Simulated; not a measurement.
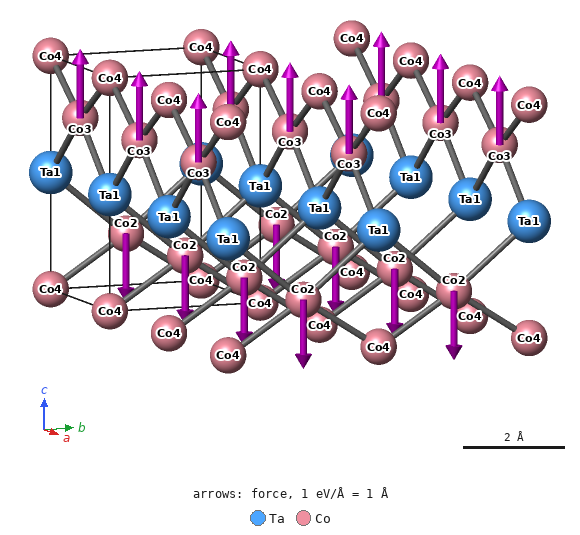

Starting geometry of crystalline TaCo₃ (a generated structure, set up in P-4m2) (coarse preliminary run) with the computed forces as purple arrows. Style: ball-and-stick. Shown: the cell of the calculation, repeated 3 × 2 × 1 with one cell outlined, slightly off an axis.

The calculation used DFT PBE, scalar-relativistic, plane waves, PAW. (plane-wave cutoff 420 eV; k-point mesh 6 × 6 × 4; occupations gaussian; smearing width 0.1 eV; collinear spin; cell and atoms relaxed; force threshold 0.04 eV/Å; at most 70 steps)

Question: Is this structure relaxed? If not, where do the atoms go?

Answer: It isn't relaxed: the largest force vector, on Co atoms, is 1.39 eV/Å. Measured relative to the changing cell, the final displacements run against the starting forces (cosine between the two patterns −1.00). The largest moves relative to the cell, 0.097 Å, are those of Co2 and Co3. Co3 goes along −c. Ta stays in place. The volume changes by +18.4 %, with a = b 3.212 → 2.572 Å (−19.9 %), c 4.685 → 8.649 Å (+84.6 %). Near-neighbour distances that change, for instance: Ta1–Co4 2.342 → 4.324 Å, Ta1–Ta1 3.212 → 2.572 Å, Co2–Co2 3.212 → 2.572 Å, Ta1–Co2 2.076 → 2.663 Å. Among the angles between lasting bonds that change: Co4–Co3–Co4 114.8° → 65.7°, Ta1–Co3–Co4 71.9° → 118.3°, Co2–Ta1–Co2 101.4° → 57.8°. The space group stays P-4m2 (No. 115). After 27 accepted moves (32 points after the start) the energy has fallen by 2239 meV per atom. The largest force component goes from 1.4 to 0.00084 eV/Å. Pressure: 113.47 GPa at the start and 0.03 GPa at the end. The line search rejected the trial step at point 16 of the run, counted from 0. At 4 points the geometry stayed and the basis and grid were re-selected for the new cell (energy shift of 104 meV per atom at most each time). The program noted that the starting moments weren't kept.

Run time: the PBE cell relaxation behind this (4 atoms in its input) needed 4.2 min (wall time) on 4 threads of Arm Neoverse V2, with a peak memory of 0.53 GiB. Command: `dft run input.yaml --threads 4 --pin off --max-ram 8192MiB --backend cpu --events-out ev --progress --plain --runs-dir out`. The host was shared, and the program was a development build.
